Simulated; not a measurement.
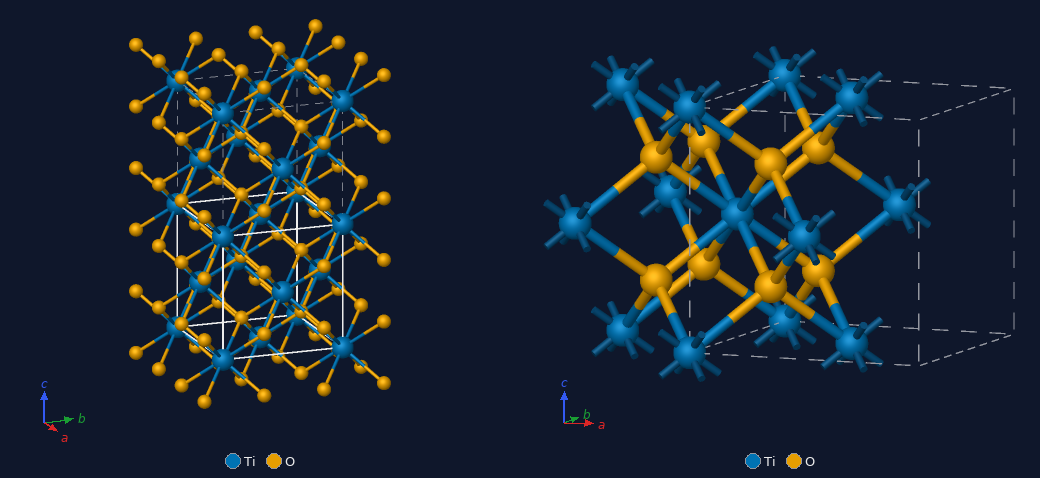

Left: the structure. Right: its underlying net. Nodes are coloured by element. Short stubs are edges that leave the cut-out.

System TiO2 (space group Fm-3m, No. 225); source of the atomic positions: the input geometry of an electronic-structure calculation (not necessarily at equilibrium); the starting structure was generated, so it need not be a known form of this composition.

Bonds are taken as O–Ti below 2.3 Å; no other contact counts. Atoms with one bond or none are removed and atoms with two bonds are replaced by edges, until no such atom is left.

The result is a binodal (4,8)-connected, three-periodic net: O is a 4-connected node; Ti is an 8-connected node, in the ratio 2:1. It is the flu net, known from fluorite. It is a single net, without interpenetration.

| node | links | point symbol | coordination sequence |
| --- | --- | --- | --- |
| O | 4 | 4⁶ | 4 22 24 82 64 182 124 322 |
| Ti | 8 | 4¹²·6¹²·8⁴ | 8 12 48 42 128 92 248 162 |

Cost: the HSE06 single point behind this (3 atoms in its input) took 5.7 s (wall time) on 4 threads of Arm Neoverse N1, with a peak memory of 0.53 GiB. The host was shared with other jobs. The program was a development build.
